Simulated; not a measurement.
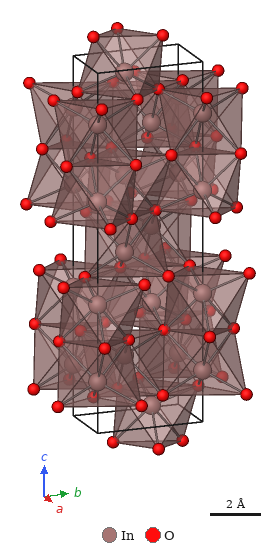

Reference structure: a crystal of In2O3 (built on the corundum type) at its r2SCAN-relaxed geometry. The picture is a polyhedral view of the conventional cell (3 times the calculation's cell), seen slightly off an axis. Lengths and directions refer to the drawn axes.

Theory: DFT, r2SCAN, plane waves, PAW. Set-up: plane-wave cutoff 500 eV; k-point mesh 6 × 6 × 6; occupations fixed; no spin polarisation.

The variant: All lengths are scaled by −3.0 % (volume −8.7 %). The atoms were relaxed with r2SCAN under that strain, and this is a single point on that geometry.

Input
```yaml
crystal:
  lattice:
    - [2.6712064083, 1.5422217388, 4.7087099649]
    - [-2.6712064083, 1.5422217388, 4.7087099649]
    - [0.0, -3.0844434778, 4.7087099648]
  atoms:
    - { symbol: In, position: [0.8582826506, 0.8582826506, 0.8582826506] }
    - { symbol: In, position: [0.3582826506, 0.3582826506, 0.3582826506] }
    - { symbol: In, position: [0.1417173494, 0.1417173494, 0.1417173494] }
    - { symbol: In, position: [0.6417173494, 0.6417173494, 0.6417173494] }
    - { symbol: O, position: [0.4548844019, 0.0451155981, 0.75] }
    - { symbol: O, position: [0.0451155981, 0.75, 0.4548844019] }
    - { symbol: O, position: [0.5451155981, 0.9548844019, 0.25] }
    - { symbol: O, position: [0.25, 0.5451155981, 0.9548844019] }
    - { symbol: O, position: [0.9548844019, 0.25, 0.5451155981] }
    - { symbol: O, position: [0.75, 0.4548844019, 0.0451155981] }
kpoints:
  mp_grid: { grid: [6, 6, 6] }
  band_path:
    path:
      - [0.0, 0.0, 0.0]
      - [0.5, 0.5, 0.5]
      - [0.7618181098, 0.2381818902, 0.5]
      - [0.5, -0.2381818902, 0.2381818902]
      - [0.5, 0.0, 0.0]
      - [0.3690909451, -0.3690909451, 0.0]
      - [0.6309090549, 0.0, 0.3690909451]
      - [0.5, 0.0, 0.5]
    npoints: 1
hamiltonian:
  xc: r2scan
scf:
  occupations: { method: fixed }
  n_extra_bands: 6
output:
  forces: true
  stress: true
  eigenvalues: true
  write_density: true
  write_potential: true
  elf: true
  volumetric_format: npy
```

Launched with:
```bash
dft run input.yaml --threads 2 --pin off --max-ram 29491MiB --backend cpu --events-out ev --progress --plain --runs-dir out
```

**Predict the response.**

It costs 64.5 meV per atom. Pressure: 0.0 GPa before, 20.2 GPa after. The principal stresses (compression positive) are 17.2 GPa along c and 21.6 GPa across it. The forces stay under 0.01 eV/Å. Among the bonded contacts that change: In–O 2.130 → 2.063 Å, In–O 2.258 → 2.197 Å. The space group stays R-3c (No. 167).

Drawn alike, the variant:

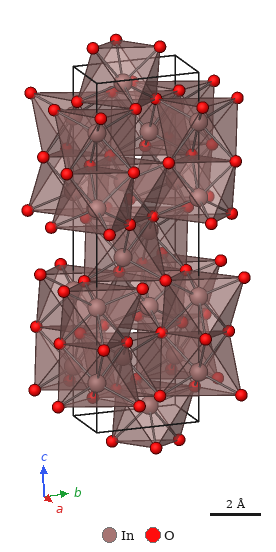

Time and hardware: of two timed runs behind this (r2SCAN single point; inputs of 10 atoms), the shorter took 10 s of wall time and the longer 11 s, on 2 threads of AMD EPYC 7R13 (Zen 3). The hosts were shared with other jobs. The program was a development build.
